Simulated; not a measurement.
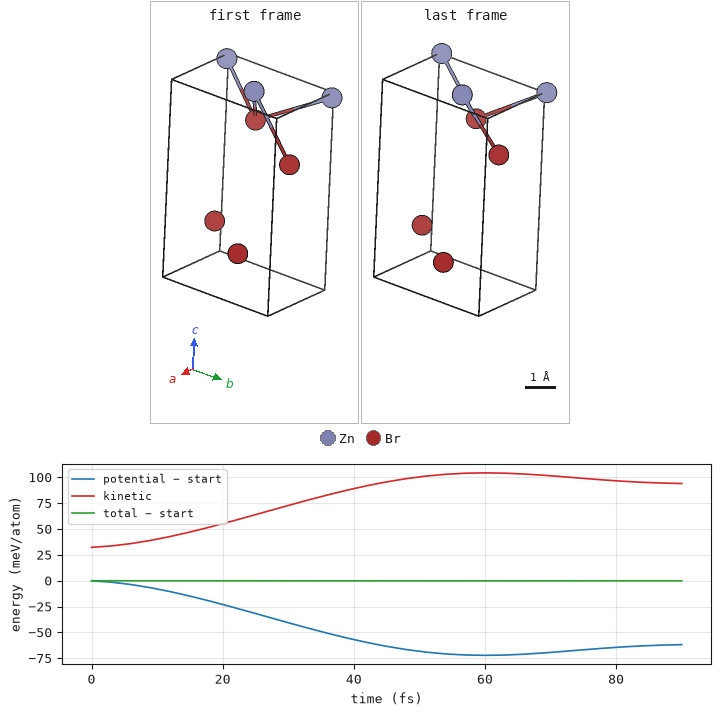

Molecular dynamics of a 6-atom cell of ZnBr2, 90 fs long. The picture is a ball-and-stick view of the simulation cell, seen slightly off an axis. Bonds to atoms that aren't drawn are left out.

Level of theory: DFT, PAW plane waves, PBEsol. Set-up: plane-wave cutoff 420 eV; k-point mesh 2 × 4 × 3; cold smearing 0.15 eV; constant energy (NVE); velocities drawn for 300 K; time step 3 fs.

Check the integration.

The total energy stays between −0.11 and 0 meV per atom of its start. A straight-line fit has a slope that amounts to −0.058 meV per atom over 90 fs (under 0.1 % of the mean kinetic energy), and the ripple about it is 0.1 % of the kinetic energy's fluctuation. With a drift under 2 % and a ripple under 7 %, the integration is accurate. Over the second half the temperature averages 925 K (spread ±33 K). The starting point lies high in potential energy, and that energy turns into motion. The potential energy in the second half lies on average 67.4 meV per atom below the first frame.

The run took roughly 2.8 core-minutes on a shared host.
